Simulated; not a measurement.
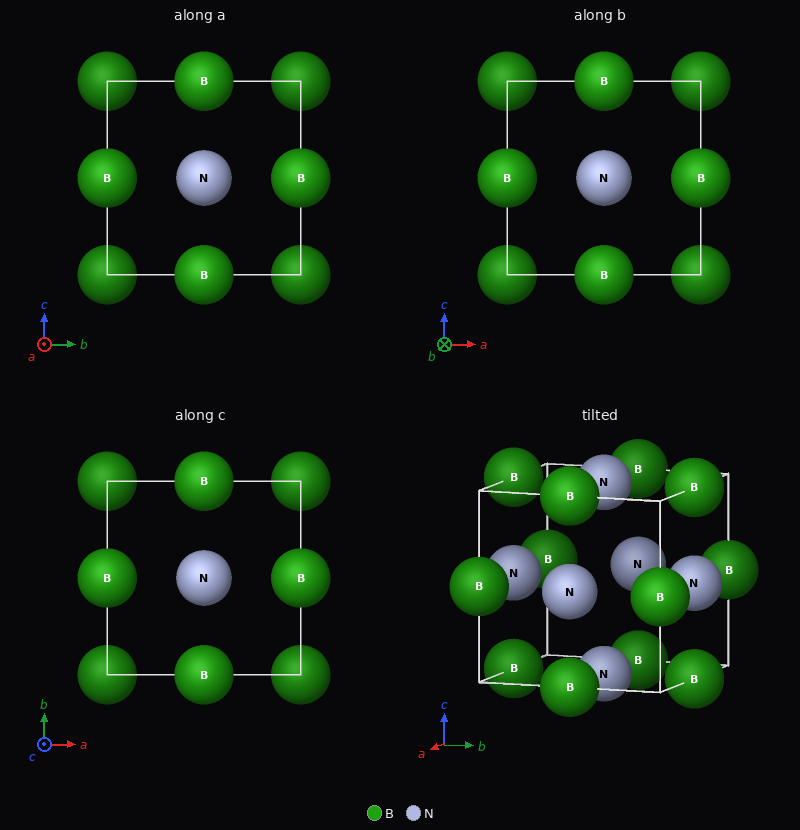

Spheres-only drawing of the structure, looking along the a axis, along the b axis, along the c axis and slightly off an axis. The conventional unit cell is drawn as a box.

Lattice parameters: a = 3.3281 Å, b = 3.3281 Å, c = 3.3281 Å, α = 90.000°, β = 90.000°, γ = 90.000°.

Write down what is shown as a CIF in P1 with every atom of the cell.

```cif
data_structure
_symmetry_space_group_name_H-M 'P 1'
_symmetry_Int_Tables_number 1
_cell_length_a 3.3281
_cell_length_b 3.3281
_cell_length_c 3.3281
_cell_angle_alpha 90.000
_cell_angle_beta 90.000
_cell_angle_gamma 90.000
_cell_volume 36.86
loop_
_atom_site_label
_atom_site_type_symbol
_atom_site_fract_x
_atom_site_fract_y
_atom_site_fract_z
_atom_site_occupancy
B1 B 0.0000 0.5000 0.0000 1
B2 B 0.0000 0.0000 0.5000 1
B3 B 0.5000 0.0000 0.0000 1
N1 N 0.5000 0.0000 0.5000 1
N2 N 0.5000 0.5000 0.0000 1
N3 N 0.0000 0.5000 0.5000 1
```

The model was built from a structure type filled with these elements by a generator (whether the compound takes this form wasn't checked). A relaxation with DFT PBE, scalar-relativistic, plane waves, PAW gave the geometry drawn.

Time and hardware: the PBE cell relaxation behind this (6 atoms in its input) took 15 s of wall time on one thread of Arm Neoverse V1, with a peak memory of 0.33 GiB. The command was `dft run input.yaml --threads 1 --pin off --max-ram 2560MiB --backend cpu --events-out ev --progress --plain --runs-dir out`. The host was shared, and the program was a development build.
